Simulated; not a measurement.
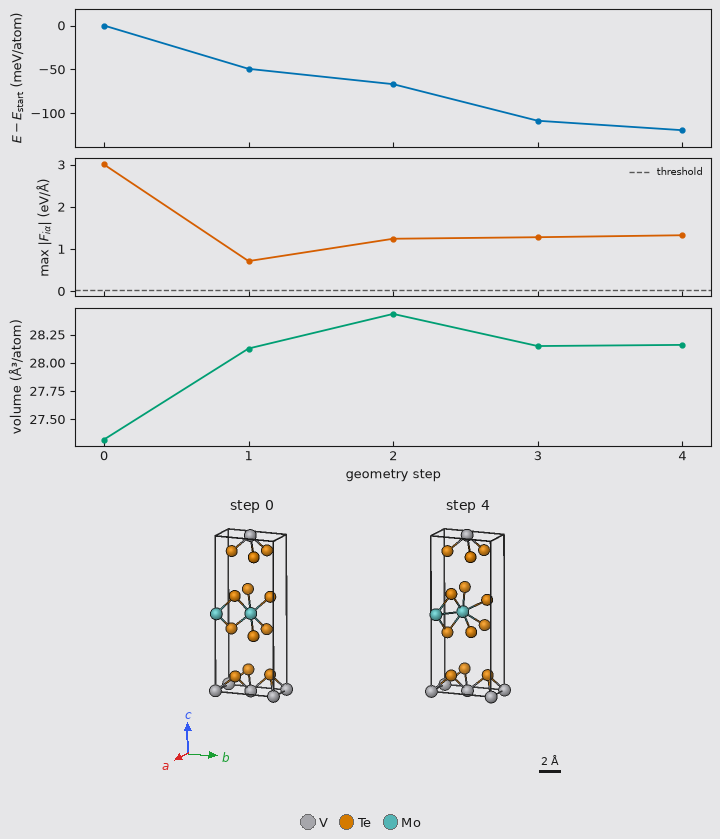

First and last geometry of a relaxation of a crystal of VTe4Mo (a generated structure, set up in P1) (coarse preliminary run), with the history of the run. The picture is a ball-and-stick view of the cell of the calculation, seen slightly off an axis.

All numbers below come from an electronic-structure code, DFT PBE, scalar-relativistic, plane waves, PAW. Settings: plane-wave cutoff 420 eV; k-point mesh 6 × 4 × 2; occupations gaussian; smearing width 0.2 eV; collinear spin; cell and atoms relaxed; force threshold 0.025 eV/Å; at most 60 steps.

Read the history and describe the run.

Answer. The run was cut off at its time limit before the relaxation converged, so the last structure is only a point on the way. The energy falls by 119 meV per atom in 4 geometry steps. The largest force component goes from 3 to 1.3 eV/Å. Pressure: 3.46 GPa at the start and 0.50 GPa at the end. The largest move relative to the cell is that of a Mo atom, 0.53 Å roughly along [−1 −3 0]. Largest moves by element: Mo 0.53 Å, Te 0.42 Å, V 0.07 Å. The drawn cell changes as follows: a 3.514 → 3.530 Å (+0.5 %), b 6.061 → 6.212 Å (+2.5 %), c 15.398 → 15.408 Å (+0.1 %), γ 89.2° → 90.0°; the volume changes by +3.1 %. Among the contacts that change: Mo–Mo 3.621 → 2.756 Å, Te–Te 4.202 → 3.557 Å, Te–Te 4.162 → 3.541 Å, Mo–Mo 3.344 → 2.742 Å. New near contacts form, among them: Mo–Mo (3.34 → 2.74 Å), Mo–Mo (3.62 → 2.76 Å). Among the angles between lasting bonds that change: Te–Mo–Te 102.2° → 76.8°, Mo–Te–Mo 78.3° → 103.2°, Te–Mo–Te 179.4° → 155.4°. The space group stays P1 (No. 1).

| step | E − E(0), meV/atom | largest force component, eV/Å | pressure, GPa | volume, Å³/atom |
| --- | --- | --- | --- | --- |
| 0 | 0.00 | 3.0039 | 3.46 | 27.320 |
| 1 | -49.32 | 0.7129 | -0.97 | 28.127 |
| 2 | -66.78 | 1.2427 | -0.58 | 28.433 |
| 3 | -108.42 | 1.2792 | -0.16 | 28.149 |
| 4 | -119.19 | 1.3260 | 0.50 | 28.159 |

Limits of the set-up: without a dispersion correction the spacing of layers or molecules that only dispersion holds together is unreliable.

Time and hardware: the PBE cell relaxation behind this (12 atoms in its input) was stopped at its time limit after 9.1 min of wall time on 4 threads of Intel Xeon Platinum 8488C (Sapphire Rapids), with a peak memory of 2.1 GiB. The command was `dft run input.yaml --threads 4 --pin off --max-ram 8192MiB --backend cpu --events-out ev --progress --plain --runs-dir out`. The host was shared with other jobs. The program was a development build.
